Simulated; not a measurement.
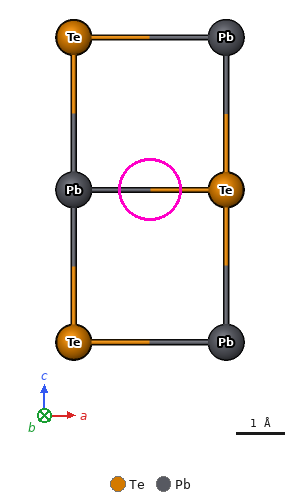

Perfect TePb. The picture is a ball-and-stick view of the atoms within 4.6 Å of one point, in a slice 3.4 Å thick across the line of sight, seen along the b axis.

The calculation used DFT, PBEsol, PAW, plane waves. Set-up: plane-wave cutoff 420 eV; k-point mesh 1 × 1 × 1; mesh shifted by (0.25, 0.25, 0.25); collinear spin. Fermi-Dirac smearing of 0.01 eV. A uniform background neutralises the charged cell. The axes drawn are those of the host's conventional cell.

An extra lead atom is put between the host's atoms (an interstitial) at the ringed place, in charge state +1. The supercell has 64 sites, and the atoms are relaxed at the host's cell.

Question: Predict the relaxed surroundings of the defect.

Answer: The Pb atom starts at a place that has, in the undisturbed host, about 2 Pb at 2.27 to 2.28 Å, 2 Te at 2.28 Å around it and ends with 4 Te at 2.99 to 3.24 Å, 4 Pb at 3.05 to 3.25 Å. Of the host's atoms, a lead atom moves furthest from its site, by 0.58 Å. The Pb atom itself moves about 1.35 Å from where it was put, the exact value depending on how a shift of the host is counted. The cell's net moment is 0.97 μB.

The relaxed defect, seen from the same direction:

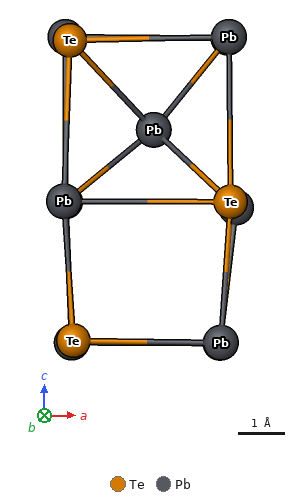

Limits of the set-up: the cell is charged, on a uniform background, and energies carry no finite-size correction.

The PBEsol relaxation behind this (65 atoms in its input) needed 52 s (wall time) on one NVIDIA GB300 GPU, with 8 threads of Arm Neoverse V2. The command was `dft run in.yaml --threads 8 --pin off --max-ram 118750MiB --runs-dir r --events-out ev --progress --plain --backend cuda --devices 0,`. The machine was shared with other jobs. The program was a development build.
